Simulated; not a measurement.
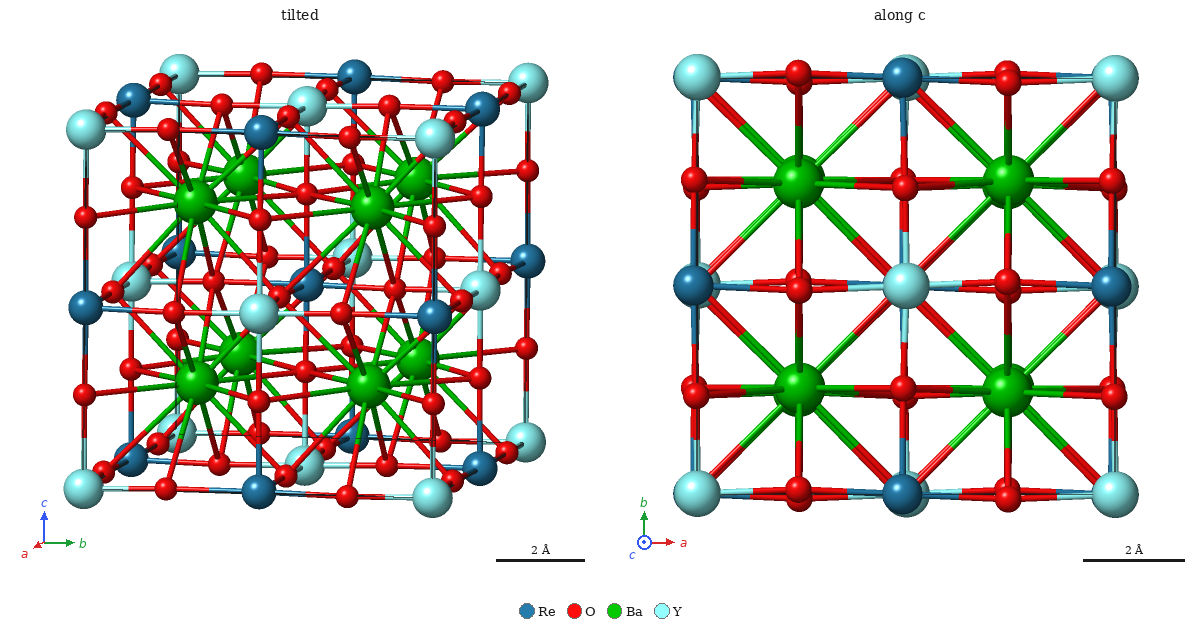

Shown here is a ball-and-stick view of the crystal, taken slightly off an axis and along the c axis. The frame is the drawn cell (a repeat of the simulation cell); atoms at its boundary are shown with their periodic copies.

What structure is drawn here?

This is Ba₂YReO₆. No point symmetry survives, so the space group is P1. It is a distorted form of a face-centred cubic structure, space group Fm-3m (No. 225) within 0.45 Å: double perovskite (elpasolite, K₂NaAlF₆ type). Atoms per cell: 40 (8 Ba, 4 Y, 4 Re, 24 O). Re bonds to six O in a distorted octahedral arrangement at about 2.0 to 2.2 Å. Each O is bonded to four Ba, one Re and one Y in a distorted octahedral arrangement (about 2.8 to 3.1 Å to Ba, 2.0 to 2.2 Å to Re, 1.9 to 2.2 Å to Y). The coordination shell of Ba holds twelve O in a distorted cuboctahedral arrangement at about 2.8 to 3.1 Å. Y is surrounded by six O in a distorted octahedral arrangement at about 1.9 to 2.2 Å. The bonds build a three-dimensional framework.

This is a known structure type with the cell strained and the atoms shaken on purpose, not relaxed. It was run through an electronic-structure code as a DFT input.

At this level of theory the cell isn't at rest (compressed, at 5 GPa and force components up to 7.6 eV/Å), so its distances can differ from those at equilibrium, the more so the softer the solid.

Run time: the run behind this (10 atoms in its input) took 77 s of wall time on 2 threads (processor not recorded). The program was a development build.
